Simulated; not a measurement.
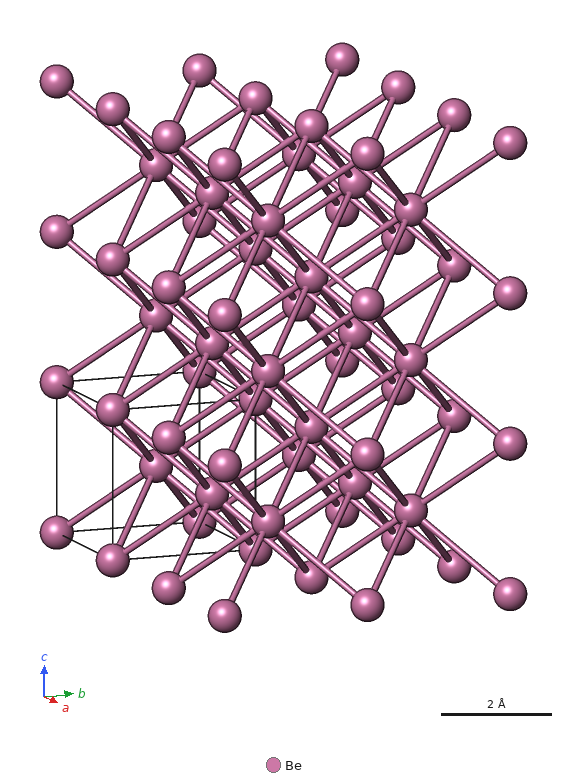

Fig. 1: The input geometry (ball-and-stick view of the cell 2 times as large as that of the calculation, set on its symmetry axes, repeated 3 × 2 × 3, seen slightly off an axis). An atom can appear more than once, as a periodic image.

## Geometry relaxation of Be

Be (1 atom in the cell), computed with DFT, PBE, PAW with the program's earlier generated frozen-core files (soft_1), scalar-relativistic, PAW set soft_1, no spin polarisation.

The structure was built on a prototype by a generator; it need not be a known phase. It belongs to a series of runs on one base structure; here: cell and atoms relaxed from a first guess.

What the program printed:
```
Engine: dft, aarch64-unknown-linux-gnu
Pseudopotentials: kind: paw
Pseudopotential: Be, paw, valence charge 2, recommended cutoff 420 eV (normal), [file]
Functional definition: PBE
  parameter kappa = 0.804
  parameter beta = 0.06672455060314922
  exchange = pbe_x(kappa = kappa, mu = beta*pi^2/3)
  correlation = pbe_c(beta = beta)
Crystal: 1 atoms, lattice volume = 11.124 Å³
Basis set: ecut = 420 eV, 225 PW (Γ), exchange–correlation on 36×36×36 points (8 copies of the dense FFT grid, shifted against one another)
Bands: 5, of which v1, the nominal top of the filled ones, is band 1 counted from 1 (0 counted from 0)
Symmetry: 48 space group operations
Space group: Im-3m (ITA 229), of the structure as read, at distance tolerance 2.2e-5 Å
k-points: 256 of 8000
Non-local potential: Be, projectors of the file, l = 0: 2, l = 1: 2, l = 2: 1
PAW form: soft (Blöchl's): semilocal exchange-correlation on the pseudo side does not see the compensation charge
PAW one-centre angular grid: Be, 110 points (default); XC on 64 Gauss nodes
Initial density: superposition of atomic densities (chi_scale 0.1, normalization cell)
Initial wavefunctions: pseudopotential atomic-orbital guess
Functional: x = pbe(κ = 0.804, μ = 0.2195149727645171), c = pbe(β = 0.06672455060314922)
SCF iter   1: F=—  HF=-92.353997 eV  |F-HF|=—  |Δ(HF+E_count)|=         —  Δρ=8.53e-3  dr2=4.18e-3  ethr=3.10e-3  ⟨swp⟩=4.6  Hψ=12127  notcnv=0
preconditioner: auto → none  [metal: Δε(μ)=0.056 eV  Ē_g=14.763 eV  σ=0.050 eV  W_gap=0.26  n_scr=0 (ndim 8)  ℏωp=15.7 eV  f_vac=0.000  D(μ)=0.31/eV (n_scr^D=0)]
SCF iter   2: F=—  HF=-92.351296 eV  |F-HF|=—  |Δ(HF+E_count)|=   2.70e-3  Δρ=4.46e-3  dr2=1.17e-3  ethr=2.09e-4  ⟨swp⟩=1.6  Hψ=3503  notcnv=0
SCF iter   3: F=—  HF=-92.350146 eV  |F-HF|=—  |Δ(HF+E_count)|=   1.15e-3  Δρ=4.21e-5  dr2=6.93e-8  ethr=5.85e-5  ⟨swp⟩=2.3  Hψ=2251  notcnv=0
SCF iter   4: F=—  HF=-92.350140 eV  |F-HF|=—  |Δ(HF+E_count)|=   5.75e-6  Δρ=1.63e-5  dr2=1.04e-8  ethr=3.47e-9  ⟨swp⟩=6.3  Hψ=3319  notcnv=0
SCF iter   5: F=-92.350140 eV  HF=-92.350140 eV  |F-HF|=8.55e-12  |Δ(HF+E_count)|=   1.62e-8  Δρ=4.41e-7  dr2=8.57e-12  ethr=5.18e-10  ⟨swp⟩=3.1  Hψ=4022  notcnv=0
SCF 1 converged in 5 iterations: F = -92.350140 eV  dr2 = 8.57e-12
  greatest PAW one-centre occupation: 0.292 electrons in one spin orbital (limit 2), on the Be atom at site 0 (counted from 0), in its partial waves of l = 0
relax step   1: F+E_penalty+E_count = -92.35014000 eV  Δ(F+E_penalty+E_count) = +0.000e0 eV  max|allowed force component| = 0.000e0 eV/Å  Δτ_max = 0.0000 Å  P = -23.319 GPa  Ω = 11.124 Å³  (5 SCF iters, accepted)
Crystal: 1 atoms, lattice volume = 9.575 Å³
Basis set: ecut = 420 eV, 177 PW (Γ), exchange–correlation on 36×36×36 points (8 copies of the dense FFT grid, shifted against one another)
Initial density: handed on by an earlier stage of this run
Initial wavefunctions: those handed on with the density
iter 1 solved again at ethr=2.14e-5 eV; its pass at ethr=3.10e-3 eV (dr2=4.28e-4 eV) is discarded
SCF iter   1: F=—  HF=-92.552684 eV  |F-HF|=—  |Δ(HF+E_count)|=         —  Δρ=2.93e-3  dr2=4.29e-4  ethr=2.14e-5  ⟨swp⟩=1.0  Hψ=15414  notcnv=0
preconditioner: auto → none  [metal: Δε(μ)=0.034 eV  Ē_g=16.462 eV  σ=0.050 eV  W_gap=0.17  n_scr=0 (ndim 8)  ℏωp=17.0 eV  f_vac=0.000  D(μ)=0.25/eV (n_scr^D=0)]
SCF iter   2: F=—  HF=-92.552136 eV  |F-HF|=—  |Δ(HF+E_count)|=   5.48e-4  Δρ=1.40e-3  dr2=9.17e-5  ethr=2.14e-5  ⟨swp⟩=1.1  Hψ=1295  notcnv=0
SCF iter   3: F=—  HF=-92.551996 eV  |F-HF|=—  |Δ(HF+E_count)|=   1.40e-4  Δρ=4.56e-5  dr2=4.66e-8  ethr=5.00e-9  ⟨swp⟩=4.8  Hψ=4434  notcnv=0
SCF iter   4: F=-92.551996 eV  HF=-92.551996 eV  |F-HF|=8.03e-11  |Δ(HF+E_count)|=   5.44e-8  Δρ=3.46e-6  dr2=6.01e-10  ethr=2.33e-9  ⟨swp⟩=3.9  Hψ=4136  notcnv=0
SCF 2 converged in 4 iterations: F = -92.551996 eV  dr2 = 6.01e-10
  greatest PAW one-centre occupation: 0.309 electrons in one spin orbital (limit 2), on the Be atom at site 0 (counted from 0), in its partial waves of l = 0
relax step   2: F+E_penalty+E_count = -92.55199599 eV  Δ(F+E_penalty+E_count) = -2.019e-1 eV  max|allowed force component| = 0.000e0 eV/Å  Δτ_max = 0.0000 Å  P = -17.536 GPa  Ω = 9.575 Å³  energy of the carried Pulay correction = +2.173e-4 eV  (4 SCF iters, dr2 threshold 1.00e-7 eV, accepted)
Crystal: 1 atoms, lattice volume = 8.177 Å³
Basis set: ecut = 420 eV, 141 PW (Γ), exchange–correlation on 36×36×36 points (8 copies of the dense FFT grid, shifted against one another)
iter 1 solved again at ethr=1.37e-5 eV; its pass at ethr=3.10e-3 eV (dr2=2.75e-4 eV) is discarded
SCF iter   1: F=—  HF=-92.659815 eV  |F-HF|=—  |Δ(HF+E_count)|=         —  Δρ=3.09e-3  dr2=2.75e-4  ethr=1.37e-5  ⟨swp⟩=1.0  Hψ=15534  notcnv=0
preconditioner: auto → none  [metal: Δε(μ)=0.039 eV  Ē_g=18.417 eV  σ=0.050 eV  W_gap=0.19  n_scr=0 (ndim 8)  ℏωp=18.4 eV  f_vac=0.000  D(μ)=0.15/eV (n_scr^D=0)]
SCF iter   2: F=—  HF=-92.659156 eV  |F-HF|=—  |Δ(HF+E_count)|=   6.58e-4  Δρ=1.51e-3  dr2=6.05e-5  ethr=1.37e-5  ⟨swp⟩=1.9  Hψ=1530  notcnv=0
SCF iter   3: F=—  HF=-92.659000 eV  |F-HF|=—  |Δ(HF+E_count)|=   1.57e-4  Δρ=4.98e-5  dr2=6.66e-8  ethr=5.00e-9  ⟨swp⟩=4.8  Hψ=4402  notcnv=0
SCF iter   4: F=-92.659000 eV  HF=-92.659000 eV  |F-HF|=4.88e-11  |Δ(HF+E_count)|=   5.07e-8  Δρ=3.02e-6  dr2=3.29e-10  ethr=3.33e-9  ⟨swp⟩=3.8  Hψ=4093  notcnv=0
SCF 3 converged in 4 iterations: F = -92.659000 eV  dr2 = 3.29e-10
  greatest PAW one-centre occupation: 0.337 electrons in one spin orbital (limit 2), on the Be atom at site 0 (counted from 0), in its partial waves of l = 0
relax step   3: F+E_penalty+E_count = -92.65899984 eV  Δ(F+E_penalty+E_count) = -1.070e-1 eV  max|allowed force component| = 0.000e0 eV/Å  Δτ_max = 0.0000 Å  P = -5.203 GPa  Ω = 8.177 Å³  energy of the carried Pulay correction = +4.435e-4 eV  (4 SCF iters, dr2 threshold 1.00e-7 eV, accepted)
Crystal: 1 atoms, lattice volume = 7.704 Å³
iter 1 solved again at ethr=1.38e-6 eV; its pass at ethr=3.10e-3 eV (dr2=2.76e-5 eV) is discarded
SCF iter   1: F=—  HF=-92.664615 eV  |F-HF|=—  |Δ(HF+E_count)|=         —  Δρ=1.19e-3  dr2=2.78e-5  ethr=1.38e-6  ⟨swp⟩=2.0  Hψ=14309  notcnv=0
preconditioner: auto → none  [metal: Δε(μ)=0.035 eV  Ē_g=19.220 eV  σ=0.050 eV  W_gap=0.18  n_scr=0 (ndim 8)  ℏωp=18.9 eV  f_vac=0.000  D(μ)=0.15/eV (n_scr^D=0)]
SCF iter   2: F=—  HF=-92.664534 eV  |F-HF|=—  |Δ(HF+E_count)|=   8.18e-5  Δρ=5.96e-4  dr2=6.67e-6  ethr=1.38e-6  ⟨swp⟩=2.0  Hψ=1535  notcnv=0
SCF iter   3: F=-92.664511 eV  HF=-92.664511 eV  |F-HF|=3.97e-9  |Δ(HF+E_count)|=   2.27e-5  Δρ=1.85e-5  dr2=1.13e-8  ethr=5.00e-9  ⟨swp⟩=4.3  Hψ=4244  notcnv=0
SCF 4 converged in 3 iterations: F = -92.664511 eV  dr2 = 1.13e-8
  greatest PAW one-centre occupation: 0.350 electrons in one spin orbital (limit 2), on the Be atom at site 0 (counted from 0), in its partial waves of l = 0
relax step   4: F+E_penalty+E_count = -92.66451086 eV  Δ(F+E_penalty+E_count) = -5.511e-3 eV  max|allowed force component| = 0.000e0 eV/Å  Δτ_max = 0.0000 Å  P = +1.836 GPa  Ω = 7.704 Å³  energy of the carried Pulay correction = +5.277e-4 eV  (3 SCF iters, dr2 threshold 1.00e-7 eV, accepted)
Crystal: 1 atoms, lattice volume = 7.814 Å³
iter 1 solved again at ethr=7.51e-8 eV; its pass at ethr=3.10e-3 eV (dr2=1.50e-6 eV) is discarded
SCF iter   1: F=—  HF=-92.665128 eV  |F-HF|=—  |Δ(HF+E_count)|=         —  Δρ=2.75e-4  dr2=1.50e-6  ethr=7.51e-8  ⟨swp⟩=2.0  Hψ=13509  notcnv=0
preconditioner: auto → none  [metal: Δε(μ)=0.036 eV  Ē_g=19.031 eV  σ=0.050 eV  W_gap=0.18  n_scr=0 (ndim 8)  ℏωp=18.8 eV  f_vac=0.000  D(μ)=0.15/eV (n_scr^D=0)]
SCF iter   2: F=—  HF=-92.665127 eV  |F-HF|=—  |Δ(HF+E_count)|=   1.14e-6  Δρ=1.38e-4  dr2=3.63e-7  ethr=7.51e-8  ⟨swp⟩=2.0  Hψ=1535  notcnv=0
SCF iter   3: F=-92.665126 eV  HF=-92.665126 eV  |F-HF|=1.41e-10  |Δ(HF+E_count)|=   1.39e-6  Δρ=4.58e-6  dr2=7.65e-10  ethr=5.00e-9  ⟨swp⟩=6.6  Hψ=3326  notcnv=0
SCF 5 converged in 3 iterations: F = -92.665126 eV  dr2 = 7.65e-10
  greatest PAW one-centre occupation: 0.347 electrons in one spin orbital (limit 2), on the Be atom at site 0 (counted from 0), in its partial waves of l = 0
relax step   5: F+E_penalty+E_count = -92.66512592 eV  Δ(F+E_penalty+E_count) = -6.151e-4 eV  max|allowed force component| = 0.000e0 eV/Å  Δτ_max = 0.0000 Å  P = +0.029 GPa  Ω = 7.814 Å³  energy of the carried Pulay correction = +5.077e-4 eV  (3 SCF iters, dr2 threshold 1.00e-7 eV, accepted)
Basis set: ecut = 420 eV, 141 PW (Γ), exchange–correlation on 30×30×30 points (8 copies of the dense FFT grid, shifted against one another)
Initial wavefunctions: pseudopotential atomic-orbital guess (no wavefunctions were taken with the density)
iter 1 solved again at ethr=4.08e-9 eV; its pass at ethr=3.10e-3 eV (dr2=8.17e-8 eV) is discarded
SCF iter   1: F=—  HF=-92.664944 eV  |F-HF|=—  |Δ(HF+E_count)|=         —  Δρ=1.04e-4  dr2=7.83e-8  ethr=4.08e-9  ⟨swp⟩=3.0  Hψ=15830  notcnv=0
SCF iter   2: F=—  HF=-92.664958 eV  |F-HF|=—  |Δ(HF+E_count)|=   1.33e-5  Δρ=5.28e-5  dr2=2.00e-8  ethr=3.92e-9  ⟨swp⟩=2.0  Hψ=1535  notcnv=0
SCF iter   3: F=-92.664958 eV  HF=-92.664958 eV  |F-HF|=1.04e-11  |Δ(HF+E_count)|=   1.65e-7  Δρ=5.25e-7  dr2=4.51e-12  ethr=1.00e-12  ⟨swp⟩=3.2  Hψ=3935  notcnv=0
SCF 6 converged in 3 iterations: F = -92.664958 eV  dr2 = 4.51e-12
relax step   6: F+E_penalty+E_count = -92.66495790 eV  Δ(F+E_penalty+E_count) = +1.680e-4 eV  max|allowed force component| = 0.000e0 eV/Å  Δτ_max = 0.0000 Å  P = -0.005 GPa  Ω = 7.814 Å³  stress off target by 5.16e-3 GPa  SCF on the basis re-selected at this cell (its energy is not comparable with the rows above)  (3 SCF iters)
```

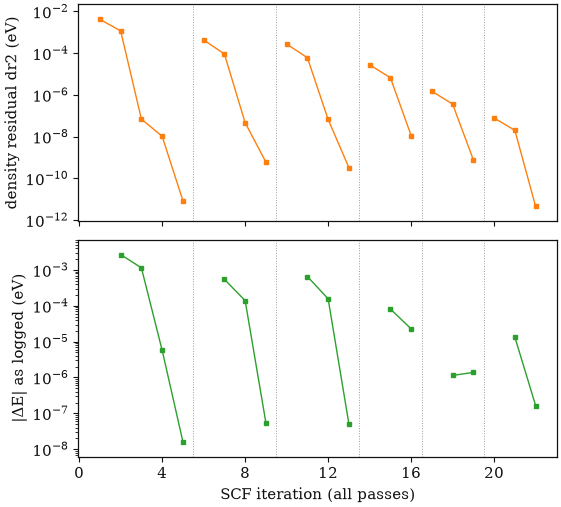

Fig. 2: Convergence of the self-consistent field: density residual dr2 and size of the energy change against the SCF iteration. The dotted lines part the SCF passes of the relaxation: geometry steps, rejected trials and re-solves on a re-selected basis. The 6 passes take 3 to 5 iterations each, 22 in all.

```
basis re-selected at this cell: Δ(F+E_penalty+E_count) = +1.680e-4 eV, ΔP = -0.034 GPa vs the last step (what re-selecting the basis moved, of the pressure what is left beyond the Pulay correction that the steps carried, after the strain that the cell walked since its last selection, with what the two solves' SCF thresholds leave and, on support functions, any second-order correction that the steps lacked; it is no measure of the basis error at this ecutwfc). The dense FFT grid was sized anew with the basis: this SCF ran on 15×15×15 points, the steps before it on 18×18×18, so part of this shift can come from that change (see relax.cell in the input reference). This SCF's stress stands 5.16e-3 GPa from its target on what of the cell is left free (relax.cell.stress_tol is 5.00e-2 GPa) and its largest allowed force component is 0.00e0 eV/Å (relax.f_tol is 5.00e-3 eV/Å): within both
SCF converged after 3 iterations
Free energy (F): -92.664958 eV
Harris-Foulkes:  -92.664958 eV  (|F-HF|=1.04e-11)
Internal energy: -92.663840 eV  (E = F + TS)
E sigma→0 (E₀):  -92.664399 eV
Entropy (-TS):   -0.001118 eV (-1.118 meV/atom)
Fermi energy:    9.089638 eV
--- Per-component energies (eV) ---
  E_band       = 6.370760
  E_kinetic    = 21.591711
  E_local      = 3.386039  (includes V_loc(G=0)·N_el)
  E_nonlocal   = 3.664843
  E_hartree    = 0.017742
  E_xc         = -20.475305
  E_vxc        = -20.771036  (∫ρ·V_xc dr)
  E_paw        = -58.928168  (= ΣΔE_a)
  E_vpaw       = -1.536280  (= ΣTr[D̂ρ^β])
  E_aug_tail   = -0.000001  (compensation charges beyond the density's cutoff)
  E_ewald      = -41.920701
  E_smearing   = -0.001118  (= −TS)
  E_closure    = 0.000000  (closes the sum)
  Σ components = -92.664958   (vs F -92.664958, Δ=0.00e0)
--- Forces (eV/Å), atoms counted from 1 ---
  atom   1  Be     0.00000000    -0.00000000     0.00000000
  max |Σ_I F_I| component: 7.19e-33 eV/Å
--- Stress (GPa, compression-positive) ---
       -0.005161      -0.000000       0.000000
       -0.000000      -0.005161       0.000000
        0.000000       0.000000      -0.005161
  P = ⅓ Tr σ = -0.0052 GPa (-0.052 kbar)
--- Band table (eV; the first three rows and the last of 256) ---
  k-point 0: bands = ["-3.1840", "28.5524", "28.5524", "28.5524", "39.9188"]
  k-point 1: bands = ["-3.0961", "28.1164", "28.1914", "28.4484", "38.7024"]
  k-point 2: bands = ["-2.8322", "26.7751", "27.2900", "28.1424", "36.6462"]
  k-point 255: bands = ["13.0774", "13.0774", "13.0774", "18.9303", "18.9303"]
--- Relaxed structure (5 steps of the walk, 5 accepted, 1 SCFs on fresh bases) ---
  F+E_penalty+E_count = -92.66495790 eV   max|allowed force component| = 0.000e0 eV/Å   (the final SCF, on the basis selected at the relaxed cell)
  cell:  # Å, volume = 7.8138 Å³
    - [-1.2500666701826537, 1.2500666701826537, 1.2500666701826537]
    - [1.2500666701826537, -1.2500666701826537, 1.2500666701826537]
    - [1.2500666701826537, 1.2500666701826537, -1.2500666701826537]
  atoms:
    - { symbol: Be, position: [0.0, 0.0, 0.0] }
```

File rho_z.tsv:
```
# z_ang	rho[e/angstrom^3]
# format = dft-planar-average/11
# lattice	-1.250066670	1.250066670	1.250066670
# lattice	1.250066670	-1.250066670	1.250066670
# lattice	1.250066670	1.250066670	-1.250066670
# sites	1
# site	4	0.000000000	0.000000000	0.000000000
0.000000	2.450970e-1
0.144345	2.467385e-1
0.288691	2.508639e-1
0.433036	2.556237e-1
0.577381	2.593044e-1
0.721726	2.612158e-1
0.866072	2.617265e-1
1.010417	2.616715e-1
1.154762	2.616715e-1
1.299107	2.617265e-1
1.443453	2.612158e-1
1.587798	2.593044e-1
1.732143	2.556237e-1
1.876488	2.508639e-1
2.020834	2.467385e-1
```

File v_z.tsv:
```
# z_ang	v_es[eV]	v_tot[eV]
# format = dft-planar-average/11
# xc	pbe
# density_cutoff_ev	1680
# datasets	Be=:simpson_from_first_knot:soft
# lattice	-1.250066670	1.250066670	1.250066670
# lattice	1.250066670	-1.250066670	1.250066670
# lattice	1.250066670	1.250066670	-1.250066670
# sites	1
# site	4	0.000000000	0.000000000	0.000000000
0.000000	-4.328848e0	-1.573649e1
0.144345	-3.831806e0	-1.514965e1
0.288691	-2.511377e0	-1.355542e1
0.433036	-5.554379e-1	-1.124693e1
0.577381	1.691083e0	-8.797345e0
0.721726	3.849127e0	-6.646582e0
0.866072	5.383126e0	-5.155394e0
1.010417	6.055842e0	-4.465605e0
1.154762	6.055842e0	-4.465605e0
1.299107	5.383126e0	-5.155394e0
1.443453	3.849127e0	-6.646582e0
1.587798	1.691083e0	-8.797345e0
1.732143	-5.554379e-1	-1.124693e1
1.876488	-2.511377e0	-1.355542e1
2.020834	-3.831806e0	-1.514965e1
```

Trajectory as extended XYZ (Å, eV, eV/Å), 6 frames, from step=1 to step=6:
```
1
Lattice="-1.4062 1.4062 1.4062 1.4062 -1.4062 1.4062 1.4062 1.4062 -1.4062" Properties=species:S:1:pos:R:3:forces:R:3 step=1 energy=-92.35014 pressure_GPa=-23.32
Be    0.0000    0.0000    0.0000    0.0000   0.0000   0.0000
1
Lattice="-1.3377 1.3377 1.3377 1.3377 -1.3377 1.3377 1.3377 1.3377 -1.3377" Properties=species:S:1:pos:R:3:forces:R:3 step=2 energy=-92.55200 pressure_GPa=-17.54
Be    0.0000    0.0000    0.0000    0.0000   0.0000   0.0000
1
Lattice="-1.2691 1.2691 1.2691 1.2691 -1.2691 1.2691 1.2691 1.2691 -1.2691" Properties=species:S:1:pos:R:3:forces:R:3 step=3 energy=-92.65900 pressure_GPa=-5.20
Be    0.0000    0.0000    0.0000    0.0000   0.0000   0.0000
1
Lattice="-1.2442 1.2442 1.2442 1.2442 -1.2442 1.2442 1.2442 1.2442 -1.2442" Properties=species:S:1:pos:R:3:forces:R:3 step=4 energy=-92.66451 pressure_GPa=1.84
Be    0.0000    0.0000    0.0000    0.0000   0.0000   0.0000
1
Lattice="-1.2501 1.2501 1.2501 1.2501 -1.2501 1.2501 1.2501 1.2501 -1.2501" Properties=species:S:1:pos:R:3:forces:R:3 step=5 energy=-92.66513 pressure_GPa=0.03
Be    0.0000    0.0000    0.0000    0.0000   0.0000   0.0000
1
Lattice="-1.2501 1.2501 1.2501 1.2501 -1.2501 1.2501 1.2501 1.2501 -1.2501" Properties=species:S:1:pos:R:3:forces:R:3 step=6 energy=-92.66496 pressure_GPa=-0.01
Be    0.0000    0.0000    0.0000    0.0000   0.0000   0.0000
```

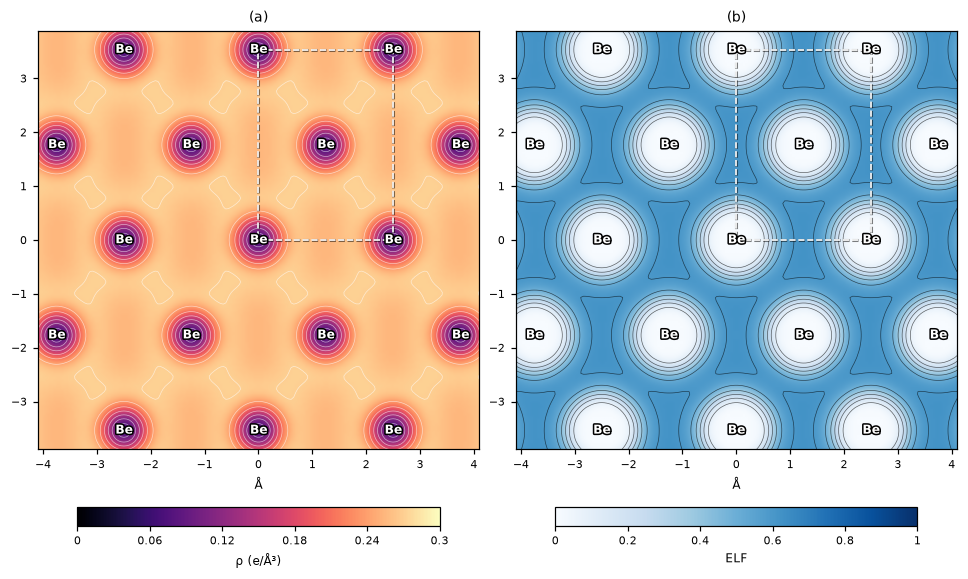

Fig. 3: (a) valence electron density; (b) electron localisation function on the (011) plane of the conventional cell. Be–Be (2.17 Å): the density is about 0.27 e/Å³ at the midpoint; the ELF is about 0.60 at the midpoint, as expected for metallic bonding. Away from the nuclei the density in this plane falls to 0.25 e/Å³ at its lowest. The ELF has a maximum of about 0.60 in the space between the atoms. The fields are those of the smooth PAW valence density.

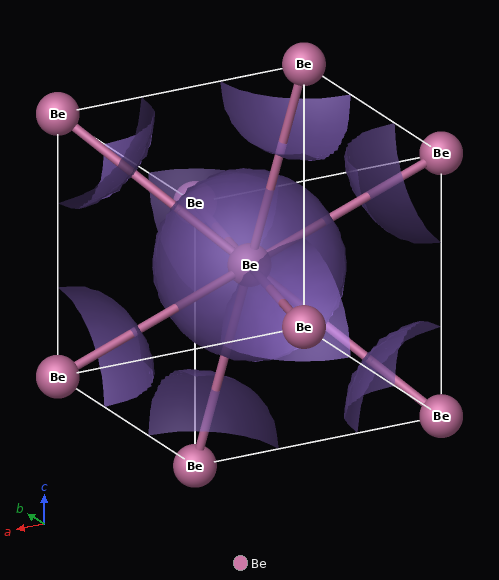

Fig. 4: Isosurface of the ELF at 0.5 (purple), seen at an oblique angle. Only the valence region is drawn (cores and ρ < 0.01 e/Å³ removed). Sticks mark near contacts. The outline is the cell set on symmetry axes.

This output came from the following input.

Input:
```yaml
crystal:
  lattice:
    - [-1.40625, 1.40625, 1.40625]
    - [1.40625, -1.40625, 1.40625]
    - [1.40625, 1.40625, -1.40625]
  atoms:
    - { symbol: Be, position: [0.0, 0.0, 0.0] }
kpoints:
  mp_grid: { grid: [20, 20, 20] }
scf:
  occupations: { method: fermi_dirac, width: 0.05 }
hamiltonian:
  xc: pbe
  pseudopotentials: { kind: paw, paw: { folder: soft_1 } }
output:
  forces: true
  stress: true
  write_density: true
  write_potential: true
  elf: true
  volumetric_format: npy
relax:
  f_tol: 0.005
  max_steps: 80
  cell: {}
```

Run as:
```bash
dft run input.yaml --threads 1 --pin off --max-ram 2048MiB --backend cpu --events-out ev --progress --plain --runs-dir out
```

Results in brief:

- outcome: converged
- space group (tolerance 0.01 Å): Im-3m (229)
- electrons treated: 2
- free energy: −92.6650 eV
- Fermi energy: 9.090 eV
- pressure: −0.01 GPa
- final volume: 7.81 Å³
- largest force (length of the vector) at the end: under 0.001 eV/Å
- final cell: a = 2.165 Å, b = 2.165 Å, c = 2.165 Å, α = 109.47°, β = 109.47°, γ = 109.47°
- hardware: 1 thread of Arm Neoverse V2, 24 GiB of memory available, shared host
- wall time: 5.5 s
- peak memory: 0.27 GiB
